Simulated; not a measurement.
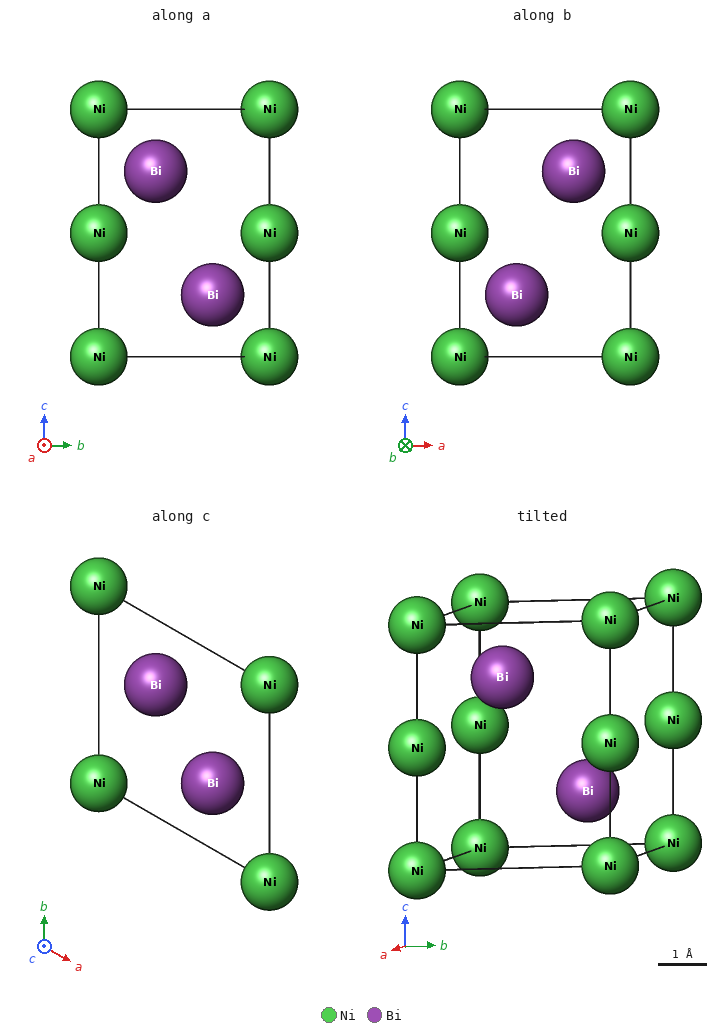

Drawn in the spheres-only manner and seen along the a axis, along the b axis, along the c axis and slightly off an axis. One conventional unit cell is outlined, and atoms on its boundary appear in each equivalent place.

Lattice parameters: a = 4.182 Å, b = 4.182 Å, c = 5.247 Å, α = 90.00°, β = 90.00°, γ = 120.00°.

**Write down what is shown as a table of Wyckoff sites.**

Space group P6_3/mmc (No. 194).
```json
{"atom": "Ni", "site": "2a", "x": "0.0000", "y": "0.0000", "z": "0.0000"}
{"atom": "Bi", "site": "2c", "x": "0.3333", "y": "0.6667", "z": "0.2500"}
```

It goes back to a structure type filled with these elements by a generator (whether the compound takes this form wasn't checked). Earlier steps of the study, as a rule a relaxation of our own, may have changed the cell and positions, so they can lie some per cent off the listed ones. A calculation with the program used it as input.

Run time: the run behind this (4 atoms in its input, 2 SCF iterations) needed 74 s on 2 threads of Arm Neoverse V1, with a peak memory of 0.86 GiB. The host was shared, so the time is rough. The program was a development build.
